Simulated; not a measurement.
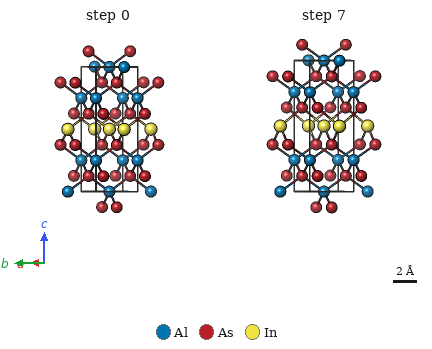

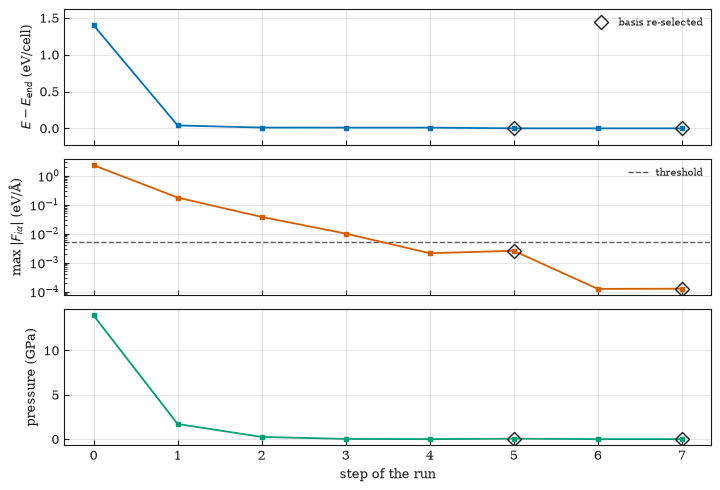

First and last geometry of a relaxation of crystalline Al$_{3}$InAs$_{4}$ (a generated structure, set up in P-4m2), with the history of the run. A ball-and-stick model of the cell of the calculation, seen from a free direction.

The calculation used DFT, PBE, plane waves, PAW.

Input
```yaml
crystal:
  lattice:
    - [3.9273893791, 0.0, 0.0]
    - [0.0, 3.9273893791, 0.0]
    - [0.0, 0.0, 11.1083346493]
  atoms:
    - { symbol: Al, position: [0.0, 0.0, 0.75] }
    - { symbol: As, position: [0.0, 0.5, 0.875] }
    - { symbol: Al, position: [0.5, 0.5, 0.0] }
    - { symbol: As, position: [0.5, 0.0, 0.125] }
    - { symbol: Al, position: [0.0, 0.0, 0.25] }
    - { symbol: As, position: [0.0, 0.5, 0.375] }
    - { symbol: In, position: [0.5, 0.5, 0.5] }
    - { symbol: As, position: [0.5, 0.0, 0.625] }
kpoints:
  mp_grid: { grid: [6, 6, 2] }
hamiltonian:
  xc: pbe
scf:
  occupations: { method: fermi_dirac, width: 0.02 }
relax:
  f_tol: 0.005
  cell: {}
```

Command:
```bash
dft run input.yaml --threads 4 --pin off --max-ram 6451MiB --backend cpu --events-out ev --progress --plain --runs-dir out
```

> What do the curves and the structures tell?

It converged. After 5 accepted moves (7 points after the start) the energy has fallen by 1.400 eV per cell of the calculation. Largest force component: 2.3 eV/Å at the start, 0.00013 eV/Å at the end. Pressure: 13.96 GPa at the start and 0.00 GPa at the end. At 2 points the geometry stayed and the basis and grid were re-selected for the new cell (energy shift of 9.8 meV per cell of the calculation at most each time). The largest moves relative to the cell, 0.18 Å, are those of As6 and As8. As8 goes along +c. By element the largest moves are As 0.18 Å, Al 0.11 Å. In stays in place. The volume changes by +16.1 %, with a = b 3.927 → 4.127 Å (+5.1 %), c 11.108 → 11.679 Å (+5.1 %). Near-neighbour distances that change, for instance: As6–In7 2.405 → 2.639 Å, Al1–As2 2.405 → 2.497 Å, Al1–As8 2.405 → 2.484 Å. Bond angles that change, for instance: In7–As8–In7 109.5° → 102.9°, As6–In7–As6 109.5° → 102.9°, As6–In7–As8 109.5° → 112.9°. The space group stays P-4m2 (No. 115). The run took 32 s on 4 threads of Arm Neoverse V1, on a shared host, peak memory 0.48 GiB.
